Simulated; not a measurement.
In₂GaAs₃

```
In Ga As
1.0
     4.27281    0.00000    0.00000
    -2.13641    3.70036    0.00000
     0.00000    0.00000   10.49223
In Ga As
2 1 3
Direct
  0.00000 0.00000 0.00533
  0.33333 0.66667 0.66029
  0.66667 0.33333 0.33273
  0.00000 0.00000 0.75117
  0.33333 0.66667 0.40486
  0.66667 0.33333 0.09563
```

Space group P3m1; a structure generated by program, which may or may not match a known phase.

These are results of DFT PBE, scalar-relativistic, plane waves, PAW, not measurements.

The density is the valence pseudo-density of a PAW calculation; it isn't the true density close to the nuclei.

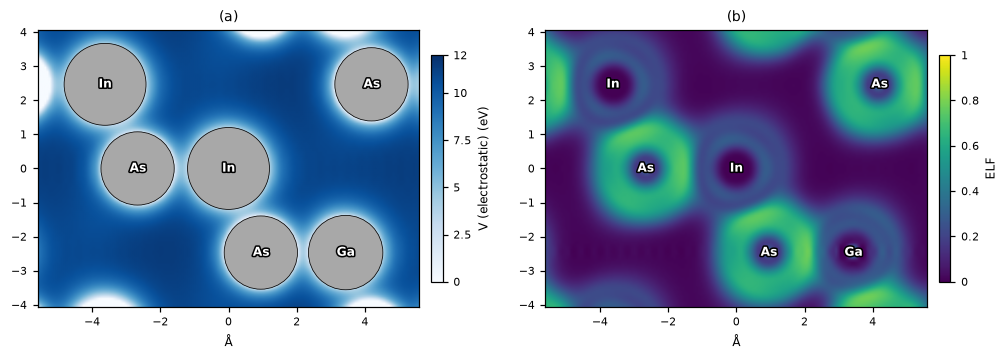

Figure 1. (a) electrostatic potential energy of an electron; (b) electron localisation function on the (110) plane of the conventional cell. Grey discs cover the atomic cores in the potential map.

Interpret the plot.

Answer.
- Atoms in the plane: In, Ga and As.
- Ga–As (2.49 Å): the ELF peaks at about 0.80 between the atoms.
- In–As (2.64 Å): the ELF peaks at about 0.75 between the atoms.
- Outside the cores the potential energy rises away from the atoms and is highest about 2.5 Å from the nearest atoms; its zero is arbitrary.

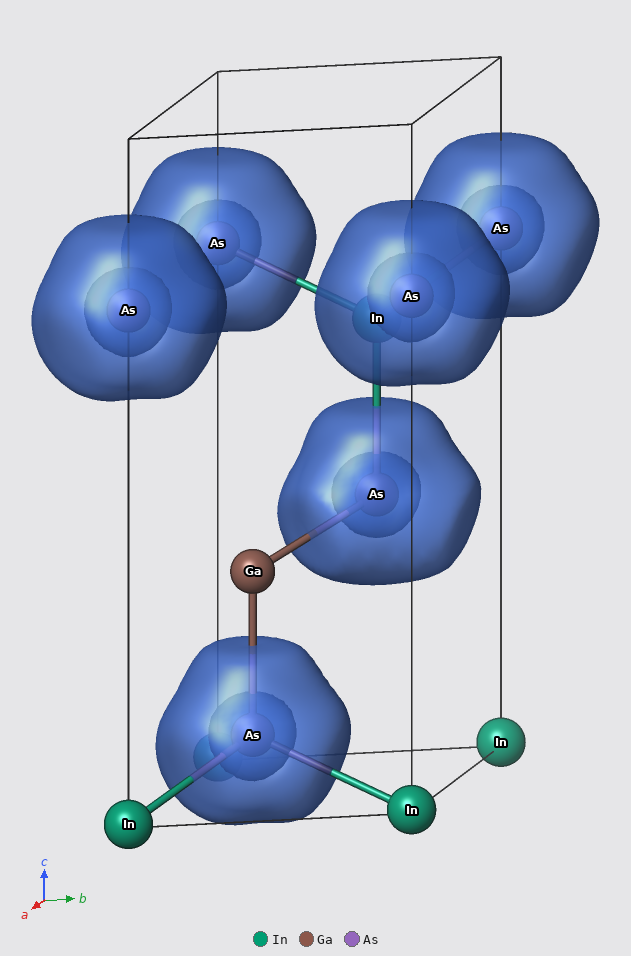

Figure 2. Isosurface of the ELF at 0.55 (blue), seen slightly off an axis. Only the valence region is drawn (cores and ρ < 0.01 e/Å³ removed). Sticks mark near contacts.

What do the ELF domains correspond to?

Answer. The surface consists of three regions on As in which the atom's valence shell and bonds are merged, counted in one cell of 6 atoms. Regions shared between cells count once.

Does the calculation make it a metal, or give it a gap?

Answer. It has no gap at the Fermi level at this level of theory.

Cost: the PBE cell relaxation behind this (6 atoms in its input) took 6.7 min of wall time on one thread of AMD EPYC (Zen 3), with a peak memory of 0.73 GiB. Launch command: `dft run input.yaml --threads 1 --pin off --max-ram 2560MiB --backend cpu --events-out ev --progress --plain --runs-dir out`. The host was shared with other jobs. The program was a development build.
